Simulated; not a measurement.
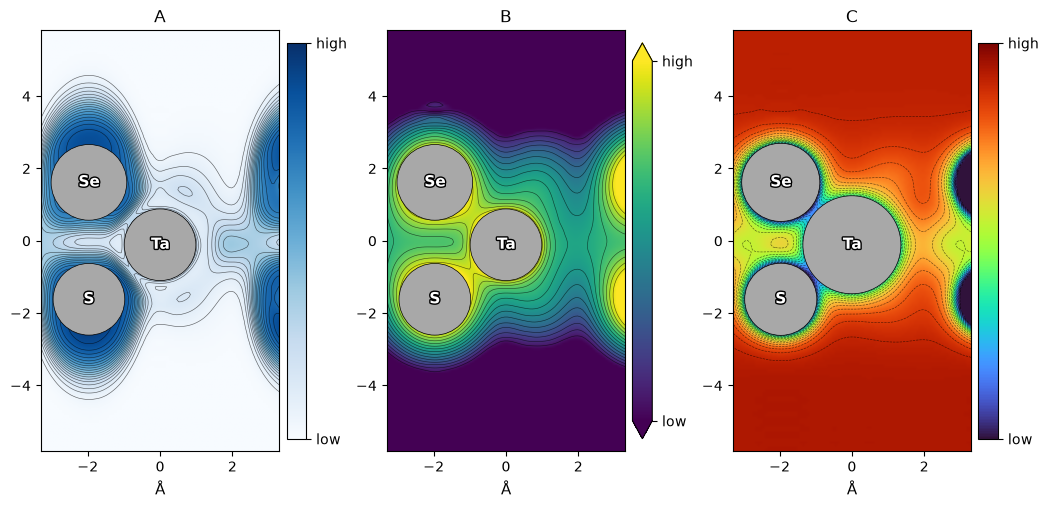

TaSeS: 3 fields on the (110) plane of the calculation cell, a cut from vacuum to vacuum, with unlabelled colour scales. Grey discs cover the atomic cores.

A structure generated by program, which may or may not match a known phase.

Computed with an electronic-structure code, DFT PBE, spin-orbit coupling, plane waves, PAW.

> Match the panels to the quantities (electron localisation function, electrostatic potential energy of an electron and valence pseudo-density).

Panel A: electron localisation function. Panel B: valence pseudo-density. Panel C: electrostatic potential energy of an electron (low next to the atoms, rising into the space between them). From the grid: Ta–S (2.48 Å): ρ is about 0.54 e/Å³ halfway; the ELF peaks at about 0.85 in the valence shell of S, 0.8 Å from its nucleus, and is about 0.45 at the midpoint. Ta–Se (2.62 Å): ρ is about 0.47 e/Å³ halfway; the ELF is about 0.55 at the midpoint.

Run time: the PBE single point with spin-orbit coupling behind this (3 atoms in its input) took 1.9 min (wall time) on one thread of Intel Xeon 6975P-C (Granite Rapids), with a peak memory of 1.3 GiB. The host was shared with other jobs. The program was a development build.
